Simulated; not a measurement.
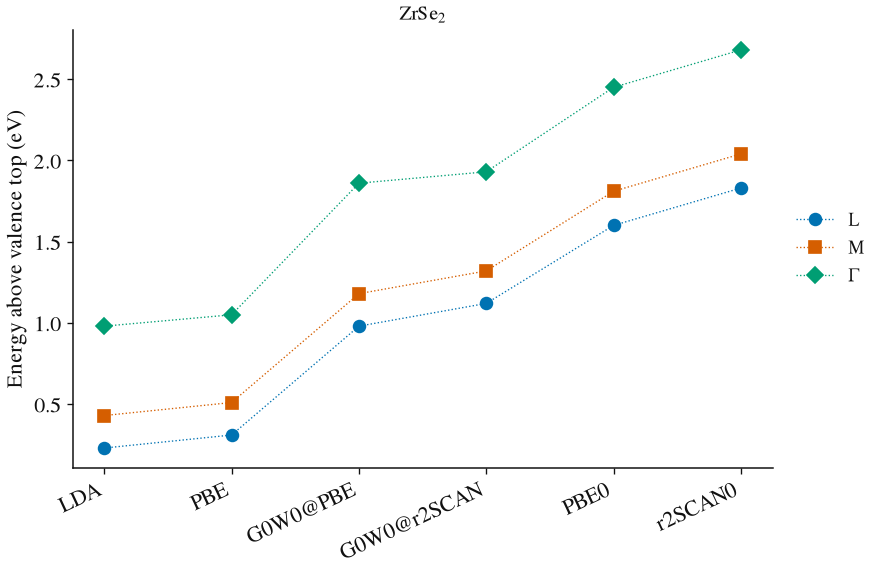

Lowest conduction level at each named k point, counted from the valence-band top at Γ, by several methods on one cell of CdI2-type ZrSe$_{2}$, space group P-3m1 (No. 164), 3 atoms in the cell, relaxed with r2SCAN+rVV10; a = 3.788 Å, c = 6.180 Å (hexagonal axes). All runs are without spin-orbit coupling and carry no moments.

> How do the methods rank at L?

From low to high: LDA 0.23, PBE 0.31, G0W0@PBE 0.98, G0W0@r2SCAN 1.12, PBE0 1.60, r2SCAN0 1.83 eV.

> Do the methods agree on which of these conduction levels is lowest?

Yes: all put it at L.

| method | program | L (eV) | M (eV) | Γ (eV) |
| --- | --- | --- | --- | --- |
| LDA | unnamed code | 0.23 | 0.43 | 0.98 |
| PBE | unnamed code | 0.31 | 0.51 | 1.05 |
| G0W0@PBE | unnamed code | 0.98 | 1.18 | 1.86 |
| G0W0@r2SCAN | unnamed code | 1.12 | 1.32 | 1.93 |
| PBE0 | unnamed code | 1.60 | 1.81 | 2.45 |
| r2SCAN0 | unnamed code | 1.83 | 2.04 | 2.68 |

Settings. LDA: built-in PAW set, 12×12×4 k mesh, 420 eV cutoff, fixed occupations. PBE: built-in PAW set, 12×12×4 k mesh, 420 eV cutoff, Fermi-Dirac smearing of 0.02 eV. G0W0@PBE: PBE, built-in PAW set, 6×6×4 k mesh, 420 eV cutoff, fixed occupations, G0W0 with empty bands 174, screening cutoff 100 eV and frequency treatment contour deformation. G0W0@r2SCAN: r2SCAN, built-in PAW set, 6×6×4 k mesh, 500 eV cutoff, fixed occupations, G0W0 with empty bands 421, screening cutoff 180 eV and frequency treatment contour deformation. PBE0: built-in PAW set, 6×6×4 k mesh, 420 eV cutoff, fixed occupations. r2SCAN0: built-in PAW set, 6×6×4 k mesh, 500 eV cutoff, fixed occupations.

These are six of the 11 methods that were run on this cell. Spin-orbit coupling is left out, which matters for Se. LDA, G0W0@r2SCAN, PBE0 and r2SCAN0: the PAW data sets were made with another functional. LDA, GGA and most meta-GGA functionals understate gaps. G0W0@PBE and G0W0@r2SCAN: the k mesh is thin for GW. PBE0 and r2SCAN0: the k mesh is thin for exact exchange. G0W0@PBE: the GW screening of so narrow a gap isn't settled on this k mesh. The GW runs differ in bands or cutoffs. The GW values are at finite bands, cutoffs and mesh, short of the basis limit.

Time and hardware: 6 timed runs behind this (inputs of 3 atoms) took 2.7 s to 2.9 min of wall time each (median 71 s), on 2 to 4 threads of AMD EPYC 7R13 (Zen 3) or Arm Neoverse V1 (where recorded), plus one NVIDIA H100 GPU for 2 of the runs. Of these: PBE band structure, 2.7 s on 2 threads; LDA single point, 2.8 s on 4 threads; PBE0 single point, 1.9 min on 2 threads; r2SCAN0 single point, 1.9 min on 4 threads. The times give a sense of scale, and aren't a controlled comparison. Some hosts were shared, and the program was a development build.
